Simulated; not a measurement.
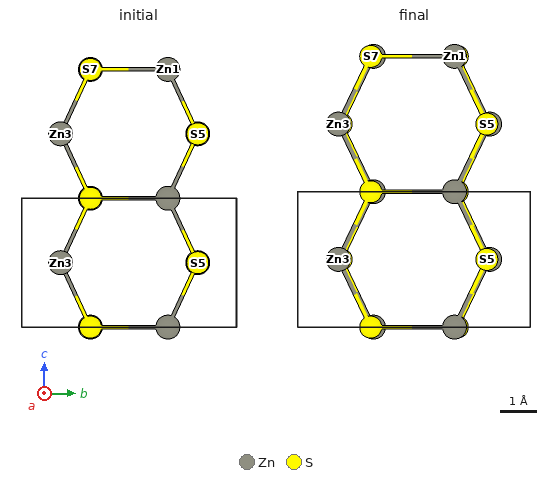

The structure of solid ZnS (a generated structure, set up in P4_2/mnm) (coarse preliminary run) before (left) and after (right) a relaxation, at one scale.

The picture is a ball-and-stick view of the cell of the calculation, repeated 1 × 1 × 2 with one cell outlined, seen along the a axis.

These are results of DFT PBE, scalar-relativistic, plane waves, PAW, not measurements.

Input file:
```yaml
crystal:
  lattice:
    - [6.12693074, 0.0, 0.0]
    - [0.0, 6.12693074, 0.0]
    - [0.0, 0.0, 3.67724452]
  atoms:
    - { symbol: Zn, position: [0.68049857, 0.68049857, 0.0] }
    - { symbol: Zn, position: [0.18049857, 0.81950143, 0.5] }
    - { symbol: Zn, position: [0.81950143, 0.18049857, 0.5] }
    - { symbol: Zn, position: [0.31950143, 0.31950143, 0.0] }
    - { symbol: S, position: [0.81950143, 0.81950143, 0.5] }
    - { symbol: S, position: [0.18049857, 0.18049857, 0.5] }
    - { symbol: S, position: [0.68049857, 0.31950143, 0.0] }
    - { symbol: S, position: [0.31950143, 0.68049857, 0.0] }
basis:
  ecutwfc: 420
kpoints:
  mp_grid: { grid: [4, 4, 6] }
hamiltonian:
  xc: pbe
scf:
  occupations: { method: gaussian, width: 0.1 }
  lower_state_search: "off"
output:
  forces: true
  stress: true
  eigenvalues: true
relax:
  adjacent_minimum: "off"
  f_tol: 0.04
  max_steps: 70
  cell: { stress_tol: 0.4 }
```

Launched with:
```bash
dft run input.yaml --threads 1 --pin off --max-ram 2560MiB --backend cpu --events-out ev --progress --plain --runs-dir out
```

### Describe what moved and what it gained.

The energy falls by 231 meV per atom in 3 accepted moves (4 points after the start). Largest force component: 0.79 eV/Å at the start, 0.017 eV/Å at the end. The pressure goes from 21.46 to −0.08 GPa. At 1 point the geometry stayed and the basis and grid were re-selected for the new cell (energy shift of 2.7 meV per atom at most each time). The largest moves relative to the cell, 0.055 Å, are those of 8 atoms (Zn1, Zn2, Zn3, Zn4 and others). Zn4 goes along [1 1 0]. By element the largest moves are Zn 0.055 Å, S 0.055 Å. Cell: a = b 6.127 → 6.632 Å (+8.2 %), c 3.677 → 3.863 Å (+5.1 %). Volume +23.1 %. Among the contacts that change: Zn1–S7 2.212 → 2.395 Å, Zn1–S5 2.198 → 2.331 Å. Among the angles between lasting bonds that change: S5–Zn3–S6 90.0° → 93.7°, Zn2–S6–Zn3 90.0° → 86.3°. The space group stays P4_2/mnm (No. 136).

The PBE cell relaxation behind this (8 atoms in its input) took 74 s on one thread of Arm Neoverse V1, with a peak memory of 0.46 GiB. The host was shared, and the program was a development build.
